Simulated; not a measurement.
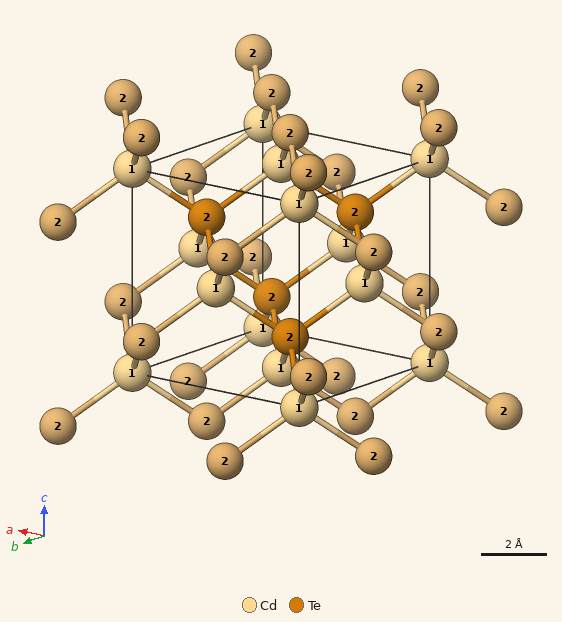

The structure (ball-and-stick view of the cell 4 times as large as that of the calculation, set on its symmetry axes, seen at an oblique angle; neighbours outside the cell are drawn fainter; atoms are numbered from 1 in the order of the input). Near neighbours in the crystal (not all of them lie inside the picture): Cd has 4 Te at 2.84 Å; Te has 4 Cd at 2.84 Å.

**CdTe: band-structure calculation (part 1 of 2)**

- system: CdTe (F-43m, 2 atoms in the cell)
- method: DFT, HSE06, plane waves, PAW, no spin polarisation (unnamed code)

The structure was built on a prototype by a generator. The geometry comes from this level: r2SCAN. Figures and captions count atoms from 1; the log counts them from 0 in places.

**What the program printed**
```
Warning: output.stress: scf.convergence.dr2_threshold = 1e-7 eV (the SCF's general default) is looser than the 2e-10 eV advised for a printed stress (1e-10 eV for each atom of the cell: 2). What an SCF threshold leaves in a stress goes as its square root, and in the free energy as the threshold itself, and one threshold admits the most on a small cell: of the crystals measured, under no hybrid functional and no lock of the moments, on runs that ended without the residual-converged pass, on stresses that held no estimate of that error, the worst erred by over 100 MPa in a component at 1e-7 eV an atom and by under 5 at 1e-10. Set scf.convergence.dr2_threshold to 2e-10 eV or tighter. The threshold is an SCF's pass mark: one that does not reach it within its budget of iterations ends unconverged, or closes short of it on a stop that the run arms, and scf.convergence.dr2_threshold's page says what that costs each kind of run
Warning: output.stress: scf.exx.energy_threshold = 1e-6 eV is looser than the 2e-8 eV advised for a stress under a hybrid functional (1e-8 eV for each atom of the cell: 2). Every SCF of the exchange loop can meet its threshold on dr2 while the loop round them stops early: no threshold on dr2 bounds what that leaves in the stress. Set scf.exx.energy_threshold to 2e-8 eV or tighter. The threshold is the loop's pass mark: a loop that does not reach it within its budget of cycles ends unconverged, and scf.exx.energy_threshold's page has the law
scf.n_extra_bands = 4 over 18 filled bands (N_el = 36.0): the run solves 22 bands
Engine: dft, aarch64-unknown-linux-gnu
Pseudopotentials: kind: paw
Pseudopotential: Cd, paw, valence charge 20, recommended cutoff 420 eV (normal), Cd.paw
Pseudopotential: Te, paw, valence charge 16, recommended cutoff 420 eV (normal), Te.paw
Functional definition: HSE06
  parameter a = 0.25
  parameter omega = 0.11/bohr
  exchange = pbe_x - a*pbe_x_sr(omega) + a*exact_x_sr(omega)
  correlation = pbe_c
davidson cushion auto → on  (no smearing: the cushion is to keep the highest requested band from converging to the state above it; pin scf.eigensolver.cushion to override)
Crystal: 2 atoms, lattice volume = 70.572 Å³
Basis set: ecut = 420 eV, 1411 PW (Γ), exchange–correlation on 64×64×64 points (8 copies of the dense FFT grid, shifted against one another)
Bands: 22, of which v1, the nominal top of the filled ones, is band 18 counted from 1 (17 counted from 0)
Symmetry: 24 space group operations
Space group: F-43m (ITA 216), of the structure as read, at distance tolerance 4.1e-5 Å
k-points: 8 of 64 (time reversal used)
Non-local potential: Cd, projectors of the file, l = 0: 3, l = 1: 2, l = 2: 2, l = 3: 1
Non-local potential: Te, projectors of the file, l = 0: 2, l = 1: 2, l = 2: 2, l = 3: 2
PAW form: soft (Blöchl's): semilocal exchange-correlation on the pseudo side does not see the compensation charge
PAW frozen core: Cd, regenerated for the run's functional, and the local potential with it (the file was generated under x = pbe(κ = 0.804, μ = 0.2195149727645171), c = pbe(β = 0.06672455060314922))
PAW frozen core: Te, regenerated for the run's functional, and the local potential with it (the file was generated under x = pbe(κ = 0.804, μ = 0.2195149727645171), c = pbe(β = 0.06672455060314922))
PAW one-centre angular grid: Cd, 590 points (default); XC on 64 Gauss nodes
PAW one-centre angular grid: Te, 590 points (default); XC on 64 Gauss nodes
Initial density: superposition of atomic densities (neutral atoms: chi_scale 0, normalization atom), corrected by the library's trained network
Initial wavefunctions: pseudopotential atomic-orbital guess
Functional: x = pbe(κ = 0.804, μ = 0.2195149727645171), c = pbe(β = 0.06672455060314922), warm-up for x = pbe(κ = 0.804, μ = 0.2195149727645171) + 0.25 (exact − pbe) at short range (hse, ω = 0.20786987370883472 Å⁻¹), c = pbe(β = 0.06672455060314922); HSE06 as pw.x's `hse` composes it (authors' and Libxc's form: `xc: wpbeh`)
SCF iter   1: F=—  HF=-15235.274037 eV  |F-HF|=—  |Δ(HF+E_count)|=         —  Δρ=9.34e-4  dr2=9.13e-4  ethr=1.77e-3  ⟨swp⟩=8.2  Hψ=787  notcnv=0
preconditioner: auto → none  [insulator: Δε(μ)=0.640 eV  Ē_g=11.215 eV  n_scr=14 (ndim 8)  ℏωp=18.8 eV  f_vac=0.199]
iter 2 solved again at ethr=3.57e-8 eV; its pass at ethr=2.54e-6 eV (dr2=1.29e-5 eV) is discarded
SCF iter   2: F=-15235.274439 eV  HF=-15235.274356 eV  |F-HF|=8.27e-5  |Δ(HF+E_count)|=   3.19e-4  Δρ=1.69e-4  dr2=1.30e-5  ethr=3.57e-8  ⟨swp⟩=3.0  Hψ=1058  notcnv=0
SCF 1 stopped early in 2 iterations: F = -15235.274439 eV  dr2 = 1.30e-5
  greatest PAW one-centre occupation: 1.000 electrons in one spin orbital (limit 2), on the Cd atom at site 0 (counted from 0), in its partial waves of l = 0
Initial density: handed on by an earlier stage of this run
Initial wavefunctions: those handed on with the density
Functional: x = pbe(κ = 0.804, μ = 0.2195149727645171) + 0.25 (exact − pbe) at short range (hse, ω = 0.20786987370883472 Å⁻¹), c = pbe(β = 0.06672455060314922); HSE06 as pw.x's `hse` composes it (authors' and Libxc's form: `xc: wpbeh`)
Exchange kernel: α = 0.2500, screened, ω = 0.2079 Å⁻¹, Wigner–Seitz truncation, v(0) = 1040.8753 eV·Å³, q-mesh 4×4×4, nearest image of the exchange supercell L = 18.55 Å, pair-density grid 18×18×18, without the augmentation charges, whose exchange is taken in its separable form by FFT convolution over the k-point mesh (sized by the pseudopotential files, 27×27×27 at the most), smooth part of the exact exchange by density-matrix convolution
Frozen-core exchange: fock
SCF iter   1: F=—  HF=-15243.589773 eV  |F-HF|=—  |Δ(HF+E_count)|=         —  Δρ=5.60e-3  dr2=1.66e-2  ethr=3.60e-7  ⟨swp⟩=7.5  Hψ=900  notcnv=0
preconditioner: auto → none  [insulator: Δε(μ)=1.469 eV  Ē_g=13.042 eV  n_scr=14 (ndim 8)  ℏωp=18.8 eV  f_vac=0.200]
SCF iter   2: F=—  HF=-15243.585624 eV  |F-HF|=—  |Δ(HF+E_count)|=   4.15e-3  Δρ=1.98e-3  dr2=1.92e-3  ethr=3.60e-7  ⟨swp⟩=4.0  Hψ=691  notcnv=0
SCF iter   3: F=—  HF=-15243.593091 eV  |F-HF|=—  |Δ(HF+E_count)|=   7.47e-3  Δρ=1.40e-3  dr2=8.51e-4  ethr=3.60e-7  ⟨swp⟩=4.1  Hψ=651  notcnv=0
SCF iter   4: F=—  HF=-15243.592959 eV  |F-HF|=—  |Δ(HF+E_count)|=   1.32e-4  Δρ=3.79e-4  dr2=6.65e-5  ethr=3.60e-7  ⟨swp⟩=3.4  Hψ=518  notcnv=0
SCF iter   5: F=—  HF=-15243.593091 eV  |F-HF|=—  |Δ(HF+E_count)|=   1.32e-4  Δρ=1.28e-4  dr2=1.06e-5  ethr=1.43e-7  ⟨swp⟩=3.4  Hψ=474  notcnv=0
SCF iter   6: F=-15243.593088 eV  HF=-15243.593088 eV  |F-HF|=4.38e-8  |Δ(HF+E_count)|=   2.62e-6  Δρ=1.79e-5  dr2=1.26e-6  ethr=2.64e-8  ⟨swp⟩=3.0  Hψ=480  notcnv=0
SCF 2 stopped early in 6 iterations: F = -15243.593088 eV  dr2 = 1.26e-6
  greatest PAW one-centre occupation: 1.000 electrons in one spin orbital (limit 2), on the Cd atom at site 0 (counted from 0), in its partial waves of l = 1
hybrid outer 1: dexx = +8.838e-3 eV, tail = 7.13e-5 eV
Exchange kernel: α = 0.2500, screened, ω = 0.2079 Å⁻¹, Wigner–Seitz truncation, v(0) = 1040.8753 eV·Å³, q-mesh 4×4×4, nearest image of the exchange supercell L = 18.55 Å, pair-density grid 18×18×18, without the augmentation charges, whose exchange is taken in its separable form by FFT convolution over the k-point mesh (sized by the pseudopotential files, 27×27×27 at the most), smooth part of the exact exchange by density-matrix convolution
Frozen-core exchange: fock
SCF iter   1: F=—  HF=-15243.593227 eV  |F-HF|=—  |Δ(HF+E_count)|=         —  Δρ=4.53e-5  dr2=1.02e-6  ethr=9.90e-7  ⟨swp⟩=2.6  Hψ=399  notcnv=0
preconditioner: auto → none  [insulator: Δε(μ)=1.527 eV  Ē_g=12.991 eV  n_scr=14 (ndim 8)  ℏωp=18.8 eV  f_vac=0.200]
SCF iter   2: F=—  HF=-15243.593227 eV  |F-HF|=—  |Δ(HF+E_count)|=   5.05e-8  Δρ=1.79e-5  dr2=1.85e-7  ethr=2.71e-9  ⟨swp⟩=4.0  Hψ=591  notcnv=0
SCF iter   3: F=—  HF=-15243.593227 eV  |F-HF|=—  |Δ(HF+E_count)|=   4.29e-8  Δρ=4.62e-6  dr2=2.99e-8  ethr=3.97e-10  ⟨swp⟩=3.1  Hψ=482  notcnv=0
SCF iter   4: F=-15243.593227 eV  HF=-15243.593227 eV  |F-HF|=9.57e-9  |Δ(HF+E_count)|=   1.83e-7  Δρ=2.87e-6  dr2=1.16e-8  ethr=1.27e-11  ⟨swp⟩=4.6  Hψ=663  notcnv=0
SCF 3 converged in 4 iterations: F = -15243.593227 eV  dr2 = 1.16e-8
  Residual-converged pass: ⟨swp⟩=2.0  Hψ=285  notcnv=0  max |occ|·‖R‖ = 2.3e-6 eV (tolerance 2.4e-6 eV)  dr2=1.16e-8  dr2_onsite=8.75e-10  max |Δocc| = 0.0e0
```

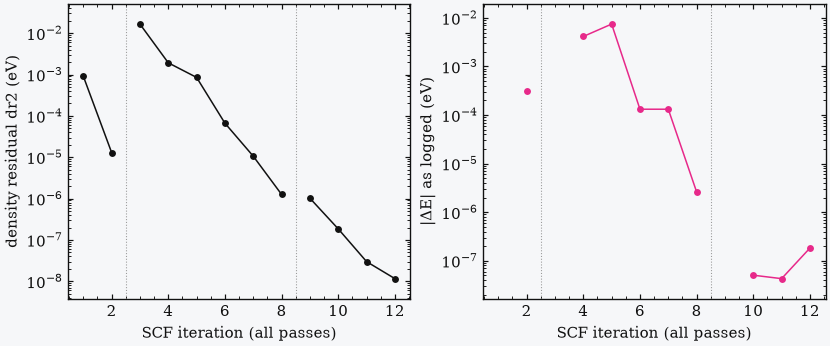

Convergence of the self-consistent field: density residual dr2 and size of the energy change against the SCF iteration. The run starts with a semilocal functional; after that each stretch between dotted lines is one SCF of the hybrid functional between two exact rebuilds of the exchange operator by the outer loop. Early passes are stopped at a loose threshold. The passes take 2, 6 and 4 iterations.

```
hybrid outer 2: dexx = +3.648e-7 eV, tail = 4.84e-8 eV, Δε = 2.19e-3 eV (about 9.96e-5 eV left of the loop's levels)
NSCF: frozen V_eff on 6 k-points
hybrid SCF converged: 2 outer / 10 inner (+2 warm-up), last move |dexx| = 3.65e-7 eV, tail = 4.84e-8 eV
Stability not checked: this state was not tested for a lower state beside it, because the functional holds exact exchange (a hybrid, or Hartree-Fock), whose exchange loop this test does not read (fock_operator; see scf.lower_state_search)
Free energy (F): -15243.593227 eV
Frozen-core exchange: fock
Harris-Foulkes:  -15243.593227 eV  (|F-HF|=9.57e-9)
Internal energy: -15243.593227 eV  (E = F + TS)
E sigma→0 (E₀):  -15243.593227 eV
Fermi energy:    6.484929 eV
--- Per-component energies (eV) ---
  E_band       = -893.930386
  E_kinetic    = 685.815292
  E_local      = -5501.532501  (includes V_loc(G=0)·N_el)
  E_nonlocal   = -277.130945
  E_hartree    = 2770.890667
  E_xc         = -240.875831
  E_vxc        = -258.824860  (∫ρ·V_xc dr)
  E_exx        = -133.461415  (= α·E_x^exact, valence–valence)
  E_paw        = -8682.146057  (= ΣΔE_a)
  E_vpaw       = -817.112971  (= ΣTr[D̂ρ^β])
  E_aug_tail   = -0.000168  (compensation charges beyond the density's cutoff)
  E_ewald      = -3864.369554
  E_core_change = -0.782715  (= ΣΔE_core)
  E_smearing   = -0.000000  (= −TS)
  E_closure    = 0.000000  (closes the sum)
  Σ components = -15243.593227   (vs F -15243.593227, Δ=-1.82e-12)
--- Forces (eV/Å), atoms counted from 1 ---
  atom   1  Cd     0.00000000    -0.00000000    -0.00000000
  atom   2  Te    -0.00000000     0.00000000     0.00000000
  max |Σ_I F_I| component: 1.56e-16 eV/Å
--- Stress (GPa, compression-positive) ---
        0.240280       0.000000      -0.000000
        0.000000       0.240280       0.000000
       -0.000000       0.000000       0.240280
  P = ⅓ Tr σ = 0.2403 GPa (2.403 kbar)
--- Band table (eV; the first three rows and the last of 8) ---
  k-point 0: bands = ["-100.7949", "-60.5146", "-60.5146", "-60.5146", "-31.6728", "-31.6728", "-31.6728", "-31.6638", "-31.6638", "-5.4551", "-3.0531", "-3.0531", "-3.0531", "-2.8155", "-2.8155", "6.4849", "6.4849", "6.4849", "8.0118", "11.9692", "11.9692", "11.9692"]
  k-point 1: bands = ["-100.7948", "-60.5145", "-60.5145", "-60.5144", "-31.6727", "-31.6727", "-31.6727", "-31.6637", "-31.6637", "-5.2726", "-3.0215", "-3.0215", "-2.8191", "-2.8160", "-2.8160", "3.7449", "6.0625", "6.0625", "9.2560", "12.5272", "12.5272", "12.6575"]
  k-point 2: bands = ["-100.7948", "-60.5145", "-60.5145", "-60.5143", "-31.6727", "-31.6726", "-31.6726", "-31.6636", "-31.6636", "-5.1077", "-2.9964", "-2.9964", "-2.8091", "-2.8091", "-2.3857", "1.9719", "5.7127", "5.7127", "9.0947", "12.5457", "12.5457", "14.3854"]
  k-point 7: bands = ["-100.7948", "-60.5145", "-60.5144", "-60.5142", "-31.6728", "-31.6727", "-31.6724", "-31.6636", "-31.6635", "-5.0125", "-2.9472", "-2.9356", "-2.8423", "-2.8142", "-2.1379", "2.2308", "4.1362", "4.3134", "11.5996", "11.9125", "12.9447", "13.6269"]
```

The HSE06 single point behind this (2 atoms in its input) took 17 s on 4 threads of Arm Neoverse V2, with a peak memory of 0.92 GiB. Launch command: `dft run input.yaml --threads 4 --pin off --max-ram 7372MiB --backend cpu --events-out ev --progress --plain --runs-dir out`. The host was shared, and the unnamed code was a development build.
